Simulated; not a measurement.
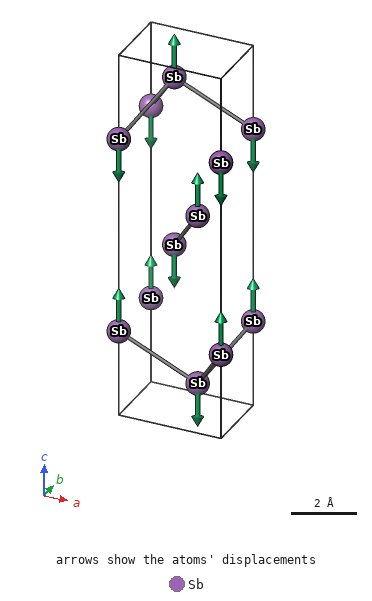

One vibrational mode of crystalline Sb (a generated structure) at the zone centre. The green arrows are the displacements of the atoms (eigenvector over the root of the mass), of arbitrary overall length and sign. Style: ball-and-stick. Shown: the conventional cell (3 times the calculation's cell), slightly off an axis. Lengths and directions refer to the drawn axes.

Computed with DFT PBE, scalar-relativistic, plane waves, PAW.

Input file:
```yaml
crystal:
  lattice:
    - [2.1853677297, 1.261722647, 3.8489645862]
    - [-2.1853677297, 1.261722647, 3.8489645862]
    - [0.0, -2.523445294, 3.8489645862]
  atoms:
    - { symbol: Sb, position: [0.2329673228, 0.2329673228, 0.2329673228] }
    - { symbol: Sb, position: [0.7670326772, 0.7670326772, 0.7670326772] }
basis:
  ecutwfc: 420
kpoints:
  mp_grid: { grid: [18, 18, 18] }
hamiltonian:
  xc: pbe
scf:
  occupations: { method: fermi_dirac, width: 0.15 }
output:
  eigenvalues: true
phonons:
  method: dfpt
  eigenvectors: true
```

Run as
```bash
dft run input.yaml --threads 1 --pin off --max-ram 2560MiB --backend cpu --events-out ev --progress --plain --runs-dir out
```

The frequencies depend somewhat on the k-mesh and the smearing.

Question: What mode is this, and where does it lie in the spectrum?

Answer: This is the A₁g mode at 139 cm⁻¹, the highest optical level, Raman-active by symmetry. All motion is along c; atoms of one kind move against one another, with no net shift of their sublattice.

Run time: the PBE phonon run behind this took 17 min of wall time on one thread of Arm Neoverse V1, with a peak memory of 2.1 GiB. The host was shared, so the time is rough. The program was a development build.
